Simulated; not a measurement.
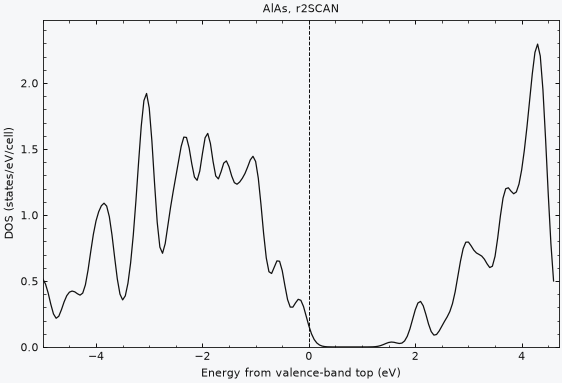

Density of states. Energies are counted from the top of the valence band. The curve is built from the levels of the k mesh with Gaussians 0.3 eV wide, which also blur the band edges.

Input of the run:

```
crystal:
  lattice:
    - [0.0, 2.7020884698, 2.7020884698]
    - [2.7020884698, 0.0, 2.7020884698]
    - [2.7020884698, 2.7020884698, 0.0]
  atoms:
    - { symbol: Al, position: [0.0, 0.0, 0.0] }
    - { symbol: As, position: [0.25, 0.25, 0.25] }
kpoints:
  mp_grid: { grid: [8, 8, 8] }
  band_path:
    path:
      - [0.0, 0.0, 0.0]
      - [-0.5, -0.5, 0.0]
      - [-0.375, -0.375, 0.25]
      - [-0.375, 0.0, 0.375]
      - [0.0, 0.0, 0.5]
      - [-0.5, -0.25, 0.25]
    npoints: 1
hamiltonian:
  xc: r2scan
scf:
  occupations: { method: fixed }
  n_extra_bands: 4
output:
  forces: true
  stress: true
  eigenvalues: true
```

**Is there a gap at the Fermi level, and how wide?**

There is a gap; over the k points computed it is 1.55 eV (indirect; the smallest direct gap is 3.94 eV).

The cell is at 15 GPa in this functional.

The r2SCAN single point behind this (2 atoms in its input) took 1.3 s on 4 threads (processor not recorded). The program was a development build.
